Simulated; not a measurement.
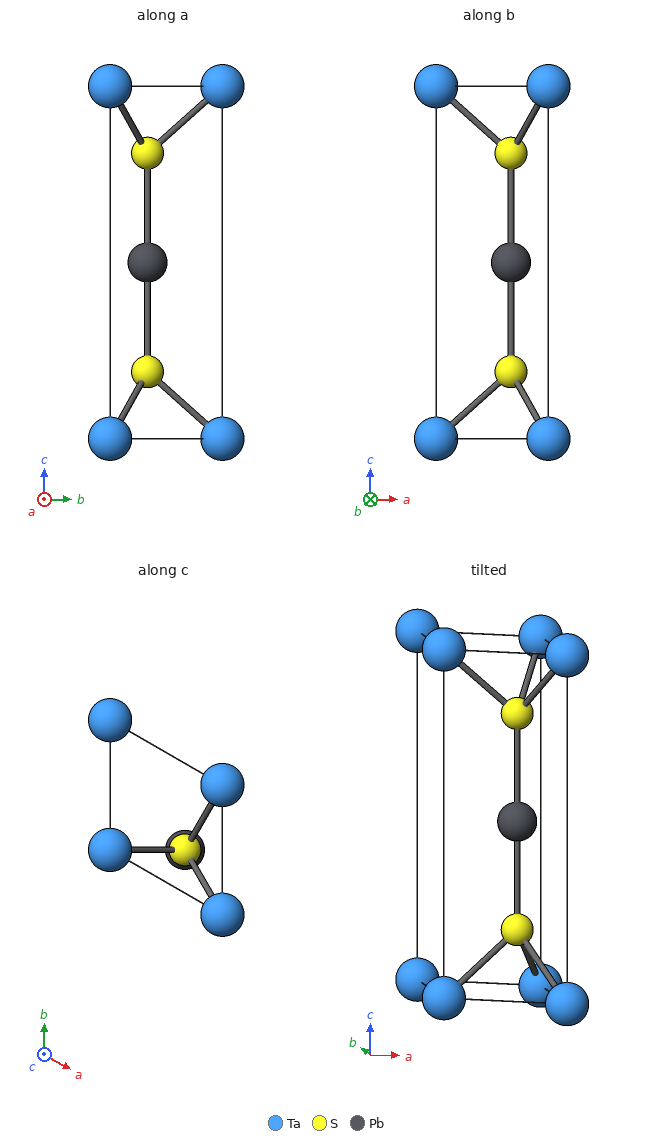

We look at a ball-and-stick model of the crystal along the a axis, along the b axis, along the c axis and slightly off an axis. The conventional unit cell is outlined; an atom on or near a face, edge or corner is repeated at each equivalent position.

Lattice parameters: a = 3.299 Å, b = 3.299 Å, c = 8.967 Å, α = 90.00°, β = 90.00°, γ = 120.00°. Put a along x and b in the xy plane.

Question: Put the structure into a POSCAR file, with free fractional coordinates to two decimals.

Answer:
```
Ta S Pb
1.0
     3.299    0.000    0.000
    -1.649    2.857    0.000
     0.000    0.000    8.967
Ta S Pb
1 2 1
Direct
  0.00 0.00 0.00
  0.6667 0.3333 0.81
  0.6667 0.3333 0.19
  0.6667 0.3333 0.50
```

Origin: a generated cell, made by putting these elements into a known structure type (the compound may or may not exist in this form); unrelaxed. It was run through an electronic-structure code as a DFT input.

At this level of theory the cell isn't at rest (force components up to 2.4 eV/Å), so its distances can differ from those at equilibrium, the more so the softer the solid.

Cost: the run behind this (4 atoms in its input) took 84 s on one thread (processor not recorded). The program was a development build.
